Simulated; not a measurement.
Consider TaW.

Input

```
crystal:
  lattice:
    - [0.0, 3.2396680727, 3.2396680727]
    - [3.2396680727, 0.0, 3.2396680727]
    - [3.2396680727, 3.2396680727, 0.0]
  atoms:
    - { symbol: Ta, position: [0.0, 0.0, 0.0] }
    - { symbol: Ta, position: [0.25, 0.25, 0.25] }
    - { symbol: W, position: [0.5, 0.5, 0.5] }
    - { symbol: W, position: [0.75, 0.75, 0.75] }
basis:
  ecutwfc: 420
kpoints:
  mp_grid: { grid: [12, 12, 12] }
  band_path:
    path:
      - [[0.0, 0.0, 0.0], [0.5, 0.0, 0.5], [0.625, 0.25, 0.625]]
      - [[0.375, 0.375, 0.75], [0.0, 0.0, 0.0], [0.5, 0.5, 0.5], [0.5, 0.25, 0.75], [0.5, 0.0, 0.5]]
    npoints: 14
hamiltonian:
  xc: pbesol
scf:
  occupations: { method: gaussian, width: 0.1 }
  n_extra_bands: 10
output:
  forces: true
  stress: true
  eigenvalues: true
  populations: true
  dos: { projected: true, de: 0.02, nscf_kmesh: { grid: [15, 15, 15] } }
  bader: true
  write_density: true
  write_potential: true
  elf: true
  volumetric_format: npy
```

Launched as:

```sh
dft run input.yaml --threads 1 --pin off --max-ram 2560MiB --backend cpu --events-out ev --progress --plain --runs-dir out
```

Below, planes, directions and counts refer to the conventional cell (a = 6.48 Å, b = 6.48 Å, c = 6.48 Å, α = 90.00°, β = 90.00°, γ = 90.00°).

Space group Fd-3m; a structure generated by program, which may or may not match a known phase; computed pressure about −8 GPa in this cell.

All numbers below come from an electronic-structure code, DFT PBEsol, scalar-relativistic, plane waves, PAW.

Question: Predict the valence pseudo-density and electron localisation function between the atoms.

Answer: Ta–W (2.81 Å): ρ is about 0.36 e/Å³ halfway; the ELF is about 0.35 at the midpoint.
Ta–Ta (2.81 Å): the density is about 0.32 e/Å³ at the midpoint; the ELF is about 0.30 at the midpoint: no localised pair shows between them.
W–W (2.81 Å): ρ at the midpoint is about 0.38 e/Å³; the ELF is about 0.40 at the midpoint.
Bader's partition of the density gives Ta +0.41 and W −0.41 e.

Question: Does the calculation give a band gap?

Answer: It has no gap at the Fermi level in this calculation.

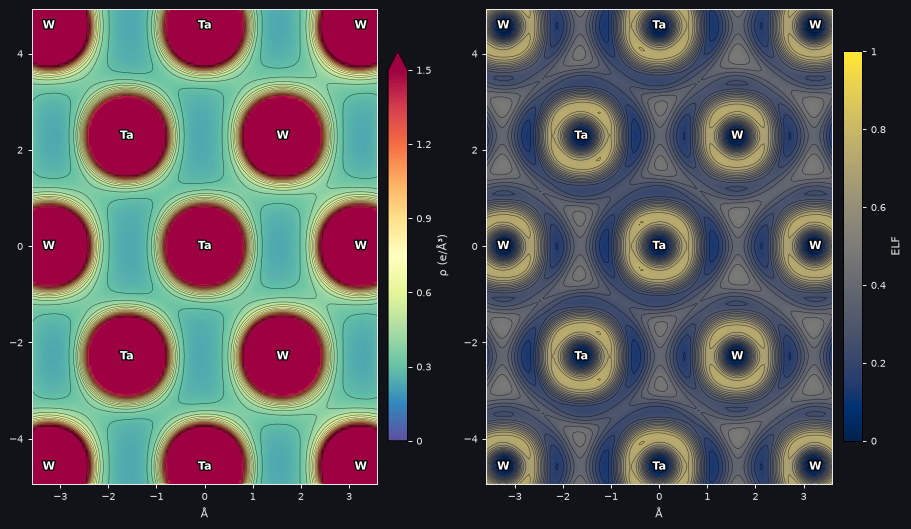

Computed valence pseudo-density and electron localisation function on the (011) plane of the conventional cell, in this order. 

Cost: a run of the PBEsol single point behind this (4 atoms in its input) took 68 s (wall time) on one thread of Arm Neoverse V2, with a peak memory of 0.46 GiB. The host was shared with other jobs. The program was a development build.
